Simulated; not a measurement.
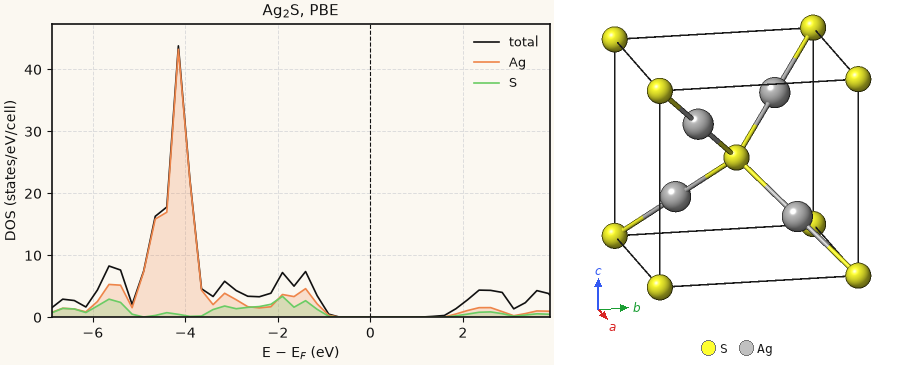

Write a caption that states what the plot shows.

Density of states of Ag₂S, space group Pn-3m, 6 atoms in the cell, beside the structure. DFT with PBE, PAW plane waves, no spin polarisation, 5×5×5 k mesh, 420 eV cutoff, Methfessel-Paxton smearing of 0.017 eV. Energies are counted from the Fermi level. The partial curves are projected on Löwdin-orthogonalised atomic shells; they sum to less than the total at higher energies, where shells without a projector contribute.

There is a gap; over the k points computed it is 1.77 eV. By projected weight, the top eV of the valence band is Ag (65 %) and S (35 %). The tallest peak in the window is at −4.2 eV; by projected weight it is Ag almost alone.

The structure was built from a prototype or by substitution, so it need not be a known phase. The cell is at 13 GPa in this functional.

Cost: the run behind this (6 atoms in its input) took 2.4 min (wall time) on one thread (processor not recorded). The program was a development build.
